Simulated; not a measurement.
# What a change does: single-point calculation on Ti$_{3}$Si$_{2}$

System: Ti$_{3}$Si$_{2}$ (Pm-3m, 5 atoms in the cell).
Method of the first run: DFT PBE, scalar-relativistic, plane waves, PAW, no spin polarisation.

The structure was made by a generator, so it may or may not be a known phase. Text and figures count atoms from 1; the logs count them from 0 in places.

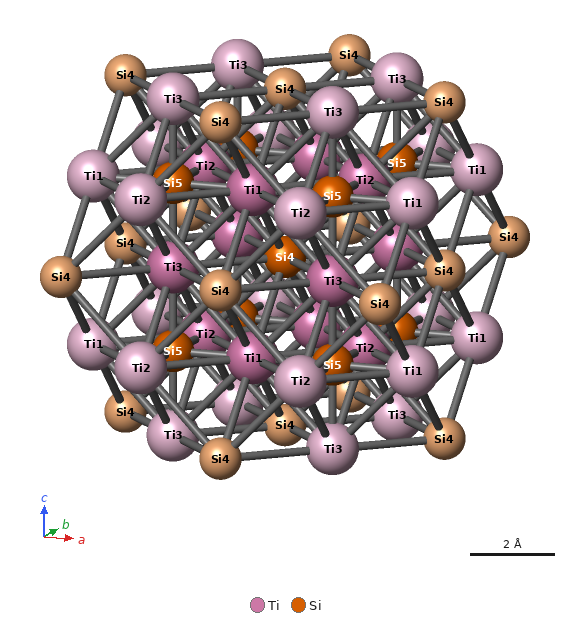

The structure as given in the input (ball-and-stick view of the cell of the calculation, seen slightly off an axis; neighbours outside the cell are drawn fainter; atoms are numbered from 1 in the order of the input). Near neighbours in the crystal (not all of them lie inside the picture): Ti has 6 Si at 2.07 to 2.93 Å and 8 Ti at 2.93 Å; Si has 12 Ti at 2.93 Å; Si has 6 Ti at 2.07 Å.

**Input, the first run**
```yaml
crystal:
  lattice:
    - [4.13901382, 0.0, 0.0]
    - [0.0, 4.13901382, 0.0]
    - [0.0, 0.0, 4.13901382]
  atoms:
    - { symbol: Ti, position: [0.5, 0.0, 0.0] }
    - { symbol: Ti, position: [0.0, 0.5, 0.0] }
    - { symbol: Ti, position: [0.0, 0.0, 0.5] }
    - { symbol: Si, position: [0.5, 0.5, 0.5] }
    - { symbol: Si, position: [0.0, 0.0, 0.0] }
basis:
  ecutwfc: 420
kpoints:
  mp_grid: { grid: [4, 4, 4] }
hamiltonian:
  xc: pbe
scf:
  occupations: { method: gaussian, width: 0.1 }
  lower_state_search: "off"
output:
  forces: true
  stress: true
  eigenvalues: true
```

Command:
```bash
dft run input.yaml --threads 1 --pin off --max-ram 2560MiB --backend cpu --events-out ev --progress --plain --runs-dir out
```

Hardware: 1 thread of Intel Xeon @ 2.50GHz (Skylake/Cascade Lake), 189 GiB of memory available, shared host.

**Output, shortened to warnings, some set-up lines, iterations and results (the first run)**
```
Basis set: ecut = 420 eV, 1357 PW (Γ), exchange–correlation on 60×60×60 points (8 copies of the dense FFT grid, shifted against one another)
Symmetry: 48 space group operations
k-points: 10 of 64
Initial density: superposition of atomic densities (neutral atoms: chi_scale 0, normalization atom), corrected by the library's trained network
[...]
SCF iter   1: F=—  HF=-8766.756092 eV  |F-HF|=—  |Δ(HF+E_count)|=         —  Δρ=8.39e-3  dr2=1.09e-1  ethr=1.77e-3  ⟨swp⟩=4.3  Hψ=1089  notcnv=0
SCF iter   2: F=—  HF=-8766.736177 eV  |F-HF|=—  |Δ(HF+E_count)|=   1.99e-2  Δρ=4.58e-3  dr2=3.74e-2  ethr=2.48e-4  ⟨swp⟩=1.2  Hψ=353  notcnv=0
SCF iter   3: F=—  HF=-8766.725881 eV  |F-HF|=—  |Δ(HF+E_count)|=   1.03e-2  Δρ=7.99e-4  dr2=7.24e-4  ethr=8.51e-5  ⟨swp⟩=2.0  Hψ=358  notcnv=0  defer=1
SCF iter   4: F=—  HF=-8766.725708 eV  |F-HF|=—  |Δ(HF+E_count)|=   1.73e-4  Δρ=2.03e-4  dr2=2.89e-5  ethr=1.65e-6  ⟨swp⟩=2.0  Hψ=363  notcnv=0  defer=2
SCF iter   5: F=—  HF=-8766.725524 eV  |F-HF|=—  |Δ(HF+E_count)|=   1.84e-4  Δρ=8.65e-5  dr2=4.69e-6  ethr=6.57e-8  ⟨swp⟩=3.0  Hψ=502  notcnv=0  defer=1
SCF iter   6: F=—  HF=-8766.725522 eV  |F-HF|=—  |Δ(HF+E_count)|=   1.28e-6  Δρ=1.81e-5  dr2=2.19e-7  ethr=1.07e-8  ⟨swp⟩=2.1  Hψ=468  notcnv=0
SCF iter   7: F=-8766.725522 eV  HF=-8766.725522 eV  |F-HF|=3.40e-10  |Δ(HF+E_count)|=   4.43e-8  Δρ=3.18e-6  dr2=4.08e-9  ethr=2.27e-10  ⟨swp⟩=7.0  Hψ=1053  notcnv=0
SCF 1 converged in 7 iterations: F = -8766.725522 eV  dr2 = 4.08e-9
SCF converged after 7 iterations
Free energy (F): -8766.725522 eV
Harris-Foulkes:  -8766.725522 eV  (|F-HF|=3.40e-10)
Internal energy: -8766.700847 eV  (E = F + TS)
E sigma→0 (E₀):  -8766.713185 eV
Entropy (-TS):   -0.024675 eV (-4.935 meV/atom)
Fermi energy:    14.091402 eV
--- Per-component energies (eV) ---
  E_band       = -381.538493
  E_kinetic    = 933.099053
  E_local      = -2893.250079  (includes V_loc(G=0)·N_el)
  E_nonlocal   = 85.373017
  E_hartree    = 1247.384475
  E_xc         = -414.827592
  E_vxc        = -475.249140  (∫ρ·V_xc dr)
  E_paw        = -4174.397859  (= ΣΔE_a)
  E_vpaw       = -526.279153  (= ΣTr[D̂ρ^β])
  E_aug_tail   = 0.000394  (compensation charges beyond the density's cutoff)
  E_ewald      = -3550.082256
  E_smearing   = -0.024675  (= −TS)
  E_closure    = -0.000000  (closes the sum)
  Σ components = -8766.725522   (vs F -8766.725522, Δ=0.00e0)
--- Forces (eV/Å), atoms counted from 1 ---
  atom   1  Ti    -0.00000000    -0.00000000    -0.00000000
  atom   2  Ti     0.00000000    -0.00000000     0.00000000
  atom   3  Ti     0.00000000    -0.00000000    -0.00000000
  atom   4  Si    -0.00000000     0.00000000    -0.00000000
  atom   5  Si    -0.00000000     0.00000000     0.00000000
  max |Σ_I F_I| component: 3.68e-29 eV/Å
--- Stress (GPa, compression-positive) ---
       45.889165       0.000000       0.000000
        0.000000      45.889165       0.000000
        0.000000      -0.000000      45.889165
  P = ⅓ Tr σ = 45.8892 GPa (458.892 kbar)
```

For the second run the input was changed thus:
```diff
-    - [4.13901382, 0.0, 0.0]
-    - [0.0, 4.13901382, 0.0]
-    - [0.0, 0.0, 4.13901382]
+    - [4.550650726, 0.0, 0.0]
+    - [0.0, 4.550650726, 0.0]
+    - [0.0, 0.0, 4.550650726]
-    - { symbol: Ti, position: [0.5, 0.0, 0.0] }
-    - { symbol: Ti, position: [0.0, 0.5, 0.0] }
-    - { symbol: Ti, position: [0.0, 0.0, 0.5] }
+    - { symbol: Ti, position: [0.5, 0.0, 0.0], spin: 1.0 }
+    - { symbol: Ti, position: [0.0, 0.5, 0.0], spin: 1.0 }
+    - { symbol: Ti, position: [0.0, 0.0, 0.5], spin: 1.0 }
+  populations: true
+magnetization:
+  spin_polarized: true
```

How does the second run compare with the first run?

With the same functional and potentials, the second run lies 530.8 meV per atom lower. The pressure goes from 45.89 to 0.07 GPa. The volume per atom goes from 14.18 to 18.85 Å³. With spin allowed, the absolute moment of the cell comes to 0.26 μB. The SCF takes 18 iterations against 7. The plane waves at Γ go from 1357 to 1839. On the same kind of shared host the second run took about 2.9 times as long. The two runs start from different initial densities, which also moves the count.

**Output, shortened to warnings, some set-up lines, iterations and results (the second run)**
```
Basis set: ecut = 420 eV, 1839 PW (Γ), exchange–correlation on 64×64×64 points (8 copies of the dense FFT grid, shifted against one another)
Symmetry: 48 space group operations
k-points: 10 of 64
Initial density: superposition of atomic densities (chi_scale 0.1, normalization cell)
[...]
SCF iter   1: F=—  HF=-8771.880823 eV  |F-HF|=—  |Δ(HF+E_count)|=         —  Δρ=5.52e-2 (↑5.52e-2 ↓3.46e-2)  dr2=9.81e0  dr2_m=8.98e-1  M=1.339 μB ∫|m|=1.411 μB  β_m=0.30  …
SCF iter   2: F=—  HF=-8770.553713 eV  |F-HF|=—  |Δ(HF+E_count)|=    1.33e0  Δρ=3.60e-2 (↑3.60e-2 ↓2.77e-2)  dr2=4.97e0  dr2_m=4.75e-1  M=1.283 μB ∫|m|=1.356 μB  β_m=0.30  …
SCF iter   3: F=—  HF=-8769.348638 eV  |F-HF|=—  |Δ(HF+E_count)|=    1.21e0  Δρ=2.33e-2 (↑1.25e-2 ↓2.33e-2)  dr2=3.96e-1  dr2_m=2.44e-1  M=1.185 μB ∫|m|=1.297 μB  β_m=0.30  …
SCF iter   4: F=—  HF=-8769.309301 eV  |F-HF|=—  |Δ(HF+E_count)|=   3.93e-2  Δρ=1.74e-2 (↑1.74e-2 ↓1.21e-2)  dr2=5.48e-2  dr2_m=1.81e-1  M=1.017 μB ∫|m|=1.126 μB  β_m=0.30  …
SCF iter   5: F=—  HF=-8769.326415 eV  |F-HF|=—  |Δ(HF+E_count)|=   1.71e-2  Δρ=1.18e-2 (↑1.18e-2 ↓1.13e-2)  dr2=1.45e-2  dr2_m=1.11e-1  M=0.928 μB ∫|m|=1.037 μB  β_m=0.30  …
[... 9 lines ...]
SCF iter  15: F=—  HF=-8769.379616 eV  |F-HF|=—  |Δ(HF+E_count)|=   1.31e-5  Δρ=2.45e-5 (↑2.45e-5 ↓2.20e-5)  dr2=4.99e-8  dr2_m=4.57e-7  M=0.262 μB ∫|m|=0.282 μB  β_m=0.99  …
SCF iter  16: F=-8769.379619 eV  HF=-8769.379619 eV  |F-HF|=2.70e-8  |Δ(HF+E_count)|=   3.08e-6  Δρ=8.66e-6 (↑8.66e-6 ↓8.39e-6)  dr2=2.74e-8  dr2_m=5.85e-8  M=0.250 μB …
SCF iter  17: F=-8769.379619 eV  HF=-8769.379619 eV  |F-HF|=7.24e-10  |Δ(HF+E_count)|=   3.54e-7  Δρ=1.07e-6 (↑9.51e-7 ↓1.07e-6)  dr2=9.85e-10  dr2_m=7.14e-10  M=0.245 μB …
SCF iter  18: F=-8769.379619 eV  HF=-8769.379619 eV  |F-HF|=6.73e-11  |Δ(HF+E_count)|=   7.76e-9  Δρ=2.48e-7 (↑2.24e-7 ↓2.48e-7)  dr2=2.88e-11  dr2_m=4.30e-11  M=0.244 μB …
SCF 1 converged in 18 iterations: F = -8769.379619 eV  dr2 = 2.88e-11
SCF converged after 18 iterations
Magnetization: 0.2442 μB (22.1221 up, 21.8779 down)
Absolute magnetization: 0.2625 μB (∫|ρ↑−ρ↓|, with the PAW one-centre terms)
Spin contamination: 0.0007 ħ² per cell (⟨S²⟩ above its minimum at these occupations)
Per-site moments (μB) at R_I (Å): [(0.05256933520157559, 0.9385717122375), (0.05256933520157557, 0.9385717122375), (0.052569335201575564, 0.9385717122375), (-0.006456330251981568, 1.3273408447060104), (-0.002201964441961346, 0.9385717122375)]
Free energy (F): -8769.379619 eV
Harris-Foulkes:  -8769.379619 eV  (|F-HF|=6.73e-11)
Internal energy: -8769.345764 eV  (E = F + TS)
E sigma→0 (E₀):  -8769.362692 eV
Entropy (-TS):   -0.033855 eV (-6.771 meV/atom)
Fermi energy:    10.127574 eV
--- Per-component energies (eV) ---
  E_band       = -564.073536
  E_kinetic    = 897.301500
  E_local      = -3328.068805  (includes V_loc(G=0)·N_el)
  E_nonlocal   = 79.907474
  E_hartree    = 1382.209074
  E_xc         = -402.388140
  E_vxc        = -458.667010  (∫ρ·V_xc dr)
  E_paw        = -4169.353749  (= ΣΔE_a)
  E_vpaw       = -518.965064  (= ΣTr[D̂ρ^β])
  E_aug_tail   = 0.000367  (compensation charges beyond the density's cutoff)
  E_ewald      = -3228.953485
  E_smearing   = -0.033855  (= −TS)
  E_closure    = -0.000000  (closes the sum)
  Σ components = -8769.379619   (vs F -8769.379619, Δ=0.00e0)
--- Forces (eV/Å), atoms counted from 1 ---
  atom   1  Ti     0.00000000    -0.00000000     0.00000000
  atom   2  Ti     0.00000000     0.00000000     0.00000000
  atom   3  Ti     0.00000000    -0.00000000     0.00000000
  atom   4  Si     0.00000000    -0.00000000     0.00000000
  atom   5  Si    -0.00000000    -0.00000000    -0.00000000
  max |Σ_I F_I| component: 5.06e-29 eV/Å
--- Stress (GPa, compression-positive) ---
        0.073668       0.000000       0.000000
       -0.000000       0.073668       0.000000
        0.000000       0.000000       0.073668
  P = ⅓ Tr σ = 0.0737 GPa (0.737 kbar)
--- Löwdin populations: 5 sites ---
  site symbol       q [e]    m [muB]
     0     Ti     11.4612     0.0845
     1     Ti     11.4612     0.0845
     2     Ti     11.4612     0.0845
     3     Si      4.6824    -0.0115
     4     Si      4.5062    -0.0076
  spilling = 0.009725 (of n_electrons = 44.000000)
```

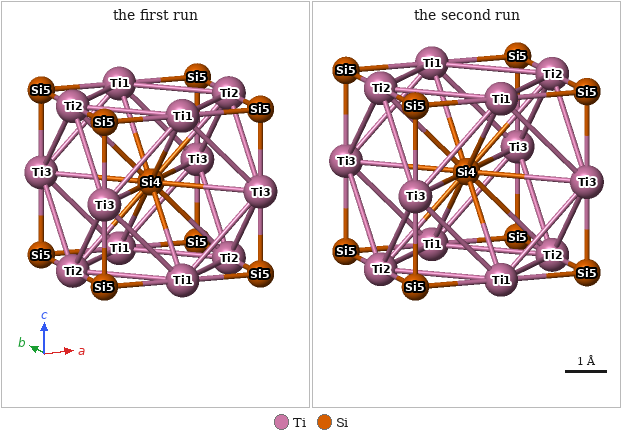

The two input geometries at one scale (ball-and-stick view of the cell of the calculation, seen slightly off an axis). The atoms keep their places relative to the cell (all moves are under 0.005 Å). Cell: a = b = c 4.139 → 4.551 Å (+9.9 %). Volume +32.9 %. Among the contacts that change: Ti1–Si4 2.927 → 3.218 Å, Ti1–Ti2 2.927 → 3.218 Å, Ti1–Si5 2.070 → 2.275 Å.

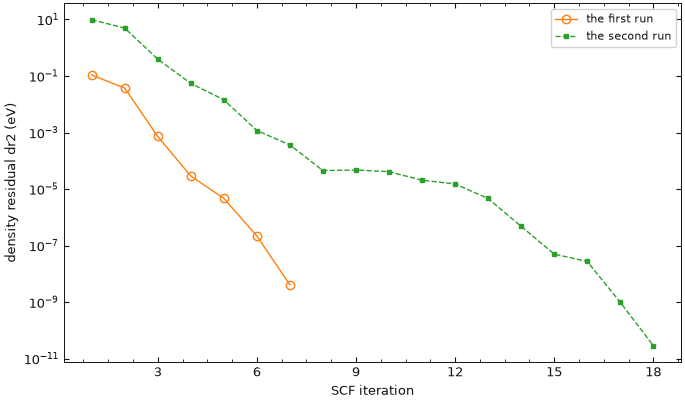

Convergence of the two runs: density residual dr2 against the SCF iteration. The first run takes 7 iterations in all, and the second run takes 18.

**The two runs side by side**

| quantity | the first run | the second run |
| --- | --- | --- |
| outcome | converged | converged |
| free energy per atom (eV) | −1753.3451 | −1753.8759 |
| energy per atom, smearing taken to zero (eV) | −1753.3426 | −1753.8725 |
| gap on the mesh (eV) | 0.00 | 0.00 |
| pressure (GPa) | 45.89 | 0.07 |
| volume per atom (Å³) | 14.18 | 18.85 |
| largest force (eV/Å) | 0.000 | 0.000 |
| SCF iterations | 7 | 18 |
| irreducible k-points | 10 | 10 |
| plane waves at Γ | 1357 | 1839 |
| net moment of the cell (μB) | – | 0.24 |
| absolute moment of the cell (μB) | – | 0.26 |
| wall time (shared host) | 7.1 s | 20 s |

For the first run: The cell is under a pressure of 46 GPa at this level, so it is not at its volume of zero pressure.
